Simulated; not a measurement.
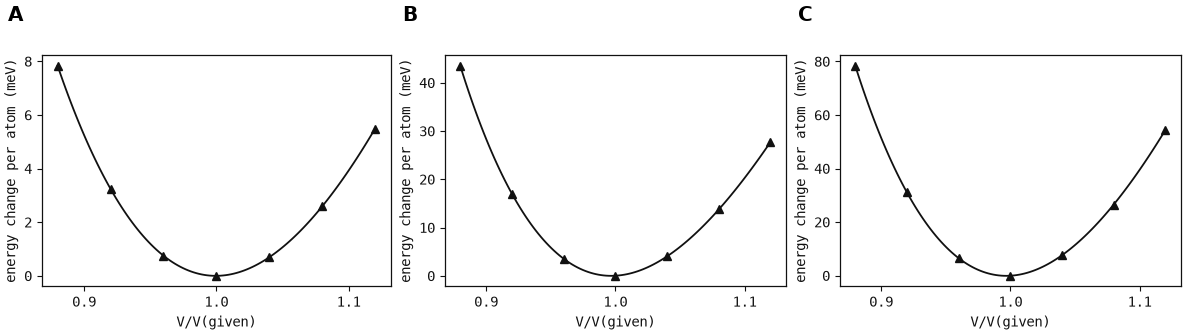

Each panel shows the energy change per atom against V/V(given) for one of these solids: As, Fm-3m (No. 225), 19.7 Å³/atom; Cd, Fm-3m (No. 225), 24.4 Å³/atom; Na, Fd-3m (No. 227), 58.6 Å³/atom.

Calculation: plane-wave DFT, scalar-relativistic PAW made under PBE with cores redone for the functional, no dispersion; the given relaxed cell is scaled uniformly, energy at zero smearing counts from the unscaled cell, pressure at the given Fermi-Dirac smearing is positive in compression. Level: RPBE, no spin polarisation.

Match the panels to the solids.

A is Na (energy change per atom from 0.00 meV to 7.83 meV, V0 58.56 Å³/atom, B0 2.47 GPa); B is Cd (energy change per atom from 0.00 meV to 43.49 meV, V0 24.35 Å³/atom, B0 31.3 GPa); C is As (energy change per atom from 0.00 meV to 78.33 meV, V0 19.68 Å³/atom, B0 72.9 GPa).

Time and hardware: 21 timed runs behind this (RPBE equation of state) needed 0.63 to 2.1 s of wall time each (median 1.2 s), on 2 threads of AMD EPYC 9R14 (Zen 4) or Intel Xeon Platinum 8175M (Skylake/Cascade Lake), where recorded. Some hosts were shared with other jobs. The program was a development build.
